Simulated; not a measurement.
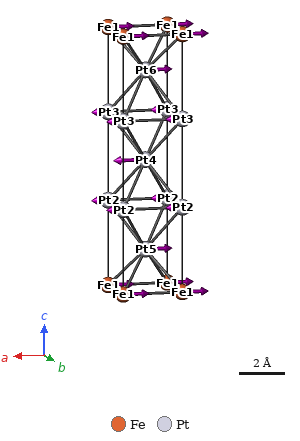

The lowest optical mode of crystalline FePt$_{5}$ (a generated structure), space group P4/mmm (No. 123), at the zone centre. The purple arrows give the relative displacements of the atoms. The picture is a ball-and-stick view of the cell of the calculation, seen from a free direction.

Level of theory: DFT PBE, scalar-relativistic, plane waves, PAW.

Input file:
```yaml
crystal:
  lattice:
    - [2.7669050267, 0.0, 0.0]
    - [0.0, 2.7669050267, 0.0]
    - [0.0, 0.0, 11.8477796897]
  atoms:
    - { symbol: Fe, position: [0.0, 0.0, 0.0], spin: 3.34 }
    - { symbol: Pt, position: [0.0, 0.0, 0.3286584039] }
    - { symbol: Pt, position: [0.0, 0.0, 0.6713415961] }
    - { symbol: Pt, position: [0.5, 0.5, 0.5] }
    - { symbol: Pt, position: [0.5, 0.5, 0.1526054351], spin: 0.32 }
    - { symbol: Pt, position: [0.5, 0.5, 0.8473945649], spin: 0.32 }
basis:
  ecutwfc: 420
kpoints:
  mp_grid: { grid: [14, 14, 4] }
hamiltonian:
  xc: pbe
scf:
  occupations: { method: gaussian, width: 0.2 }
output:
  eigenvalues: true
  populations: true
magnetization:
  spin_polarized: true
phonons:
  method: dfpt
  eigenvectors: true
```

Launched with:
```bash
dft run input.yaml --threads 4 --pin off --max-ram 8192MiB --backend cpu --events-out ev --progress --plain --runs-dir out
```

The frequencies depend somewhat on the k-mesh and the smearing.

**Is the structure stable against all modes at this point?**

Yes: this softest mode has a real frequency, and so have all others here. That speaks for this wave vector alone: the rest of the zone isn't judged here. This is the E_u mode (doubly degenerate; one member of the set is drawn) at 51 cm⁻¹, the lowest optical level, infrared-active by symmetry. The Pt (1d) and Pt (2g) sublattices move against the Pt (2h) and Fe sublattices, along a; the kinetic energy is shared as Pt 94 %, Fe 6 %. In this calculation the crystal has no gap, so free carriers would screen its infrared response.

A run of the PBE phonon calculation behind this needed 13 min of wall time on 4 threads of Intel Xeon Platinum 8259CL (Skylake/Cascade Lake), with a peak memory of 4.8 GiB. The host was shared, so the time is rough. The program was a development build.
